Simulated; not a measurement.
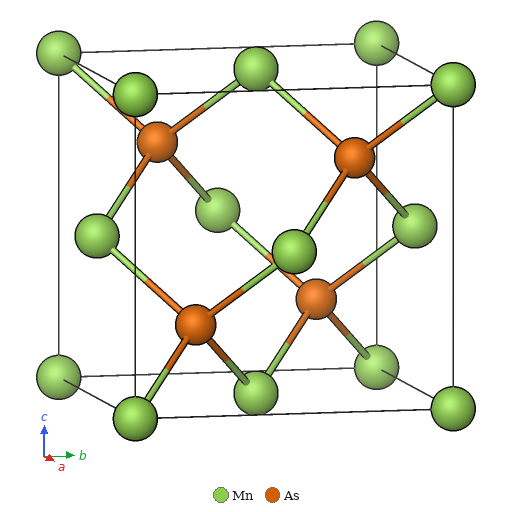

System: MnAs, space group F-43m (No. 216) (cell built by us, not taken from a database). The picture shows the conventional cell.

The given structure:
```xyz
2
Lattice="0.0000 2.7484 2.7484 2.7484 0.0000 2.7484 2.7484 2.7484 0.0000" Properties=species:S:1:pos:R:3 pbc="T T T"
Mn    0.0000    0.0000    0.0000
As    1.3742    1.3742    1.3742
```

How it was computed, with an electronic-structure code: plane-wave density functional theory, PAW datasets, Gaussian smearing 0.05 eV: equation of state, the given cell scaled in volume with shape and atoms relaxed at each volume (as far as symmetry leaves them free). Level: PBEsol, collinear spin. The state reached is ferromagnetic.

```tsv
setting	value
PAW set	soft_2
wave cutoff	420 eV
k mesh	12×12×12
symmetry use	detected
```

V(given) is 20.76 Å³/atom.

Predict the energy above the given cell, pressure and largest site moment against V/V(given). The V/V(given) takes the values 0.96, 0.98, 1.00, 1.02, 1.04.

The energy above the given cell is 6.90 meV/atom at V/V(given) 0.96 and 3.83 meV/atom at 1.04; the lowest computed point is at V/V(given) 1.00 (0.00 meV/atom), and no other minimum shows. The pressure falls from 2.822 GPa at V/V(given) 0.96 to −1.287 GPa at 1.04, and changes sign near 1.00. The largest site moment rises from 2.996 μB at V/V(given) 0.96 to 3.332 μB at 1.04. The solid is metallic at every point.

```
V/V(given)  energy above the given cell (meV/atom)  pressure (GPa)  largest site moment (μB)
      0.96                                    6.90           2.822                     2.996
      0.98                                    1.35           1.325                     3.060
      1.00                                    0.00          -0.009                     3.124
      1.02                                    1.20          -0.790                     3.221
      1.04                                    3.83          -1.287                     3.332
```

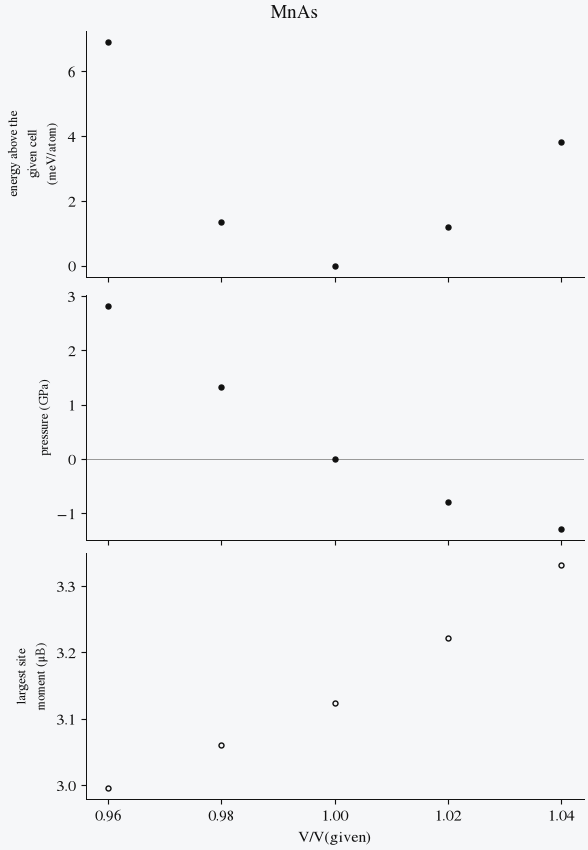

Caveats: no fit given, since scatter or the place of the minimum failed its tests; not tested for a lower state.

Run times: 5 of the runs behind this (inputs of 2 atoms) took 10 to 18 s of wall time each (median 11 s), on 4 threads (processor not recorded). The program was a development build.
